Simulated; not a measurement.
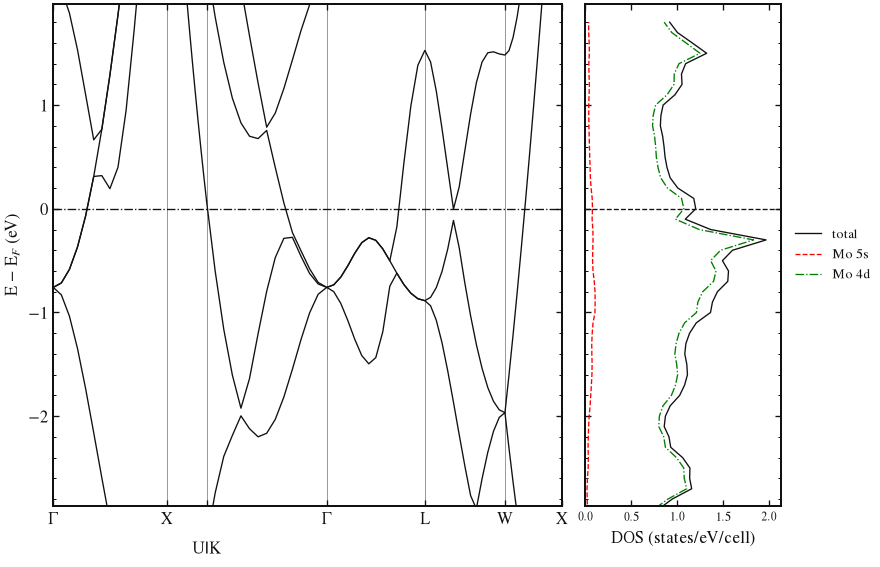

Band structure and density of states. Energies are counted from the Fermi level. The partial curves are projected on Löwdin-orthogonalised atomic shells.

Question: Which Bravais lattice do the labels of the path belong to?

Answer: A face-centred cubic lattice: the path Γ–X–U|K–Γ–L–W–X runs through the special points of its Brillouin zone.

The material is Mo, space group Fm-3m (No. 225), 1 atom in the cell, fcc type.

Method: DFT r2SCAN, scalar-relativistic, plane waves, PAW, no spin polarisation, 18×18×18 k mesh, 600 eV cutoff, Gaussian smearing of 0.05 eV.

Question: Is there a gap at the Fermi level?

Answer: A metal: 2 bands cross the Fermi level along this path.

Question: Which states dominate at the Fermi level?

Answer: By projected weight, the states within 0.3 eV of the Fermi level are Mo 4d almost alone.

Question: What is the density of states at the Fermi level?

Answer: The density of states at the Fermi level isn't well fixed here: it changes fast, and within 0.3 eV it runs from 0.93 to 2 per eV and cell.

Cost: the r2SCAN single point behind this took 7.3 s of wall time on 2 threads (processor not recorded). The program was a development build.
